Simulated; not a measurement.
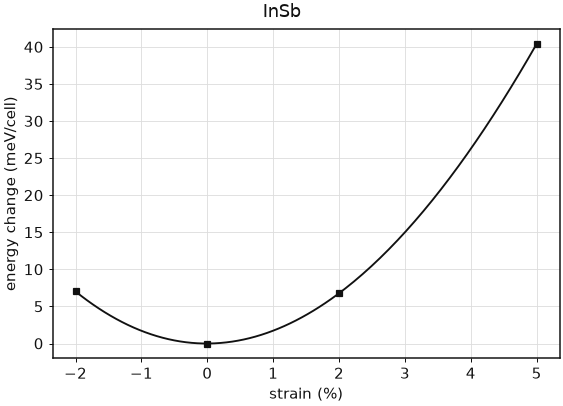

Plotted: energy change against strain for InSb (a slab or sheet, periodic in two directions).

Starting cell:
```xyz
2
Lattice="4.6449 0.0000 0.0000 -2.3225 4.0226 0.0000 0.0000 0.0000 28.0000" Properties=species:S:1:pos:R:3 pbc="T T T"
In    0.0000    2.6818   14.3873
Sb    2.3225    1.3409   13.6127
```

Computed with an electronic-structure code: a free-standing sheet under strain in its plane, atoms relaxed at each strain, energy counts from the given unstrained cell, the sheet is isolated along c, plane waves with PAW datasets, Γ-centred k mesh. Level: PBE with D3(BJ), no spin polarisation.

wave cutoff 420 eV; k mesh 9×9×1; occupations Gaussian; smearing width 0.02 eV; boundary isolated; strain kind along x.

**Does the undistorted structure sit at the bottom of the curve?**

Yes: the energy rises on both sides of the starting structure, which is therefore a minimum along this path.

Caveats: a crossing between the sampled k points may be missed; odd k mesh can miss points on the zone edge.

Wall time of the runs with 2 atoms in the input: PBE+D3(BJ) cell relaxation, 39 s on one thread of Arm Neoverse V1; PBE+D3(BJ) relaxation (3 runs), 2 to 2.5 min each on one thread (processor not recorded). Each time covers all that its run computed. Some hosts were shared, and the program was a development build.
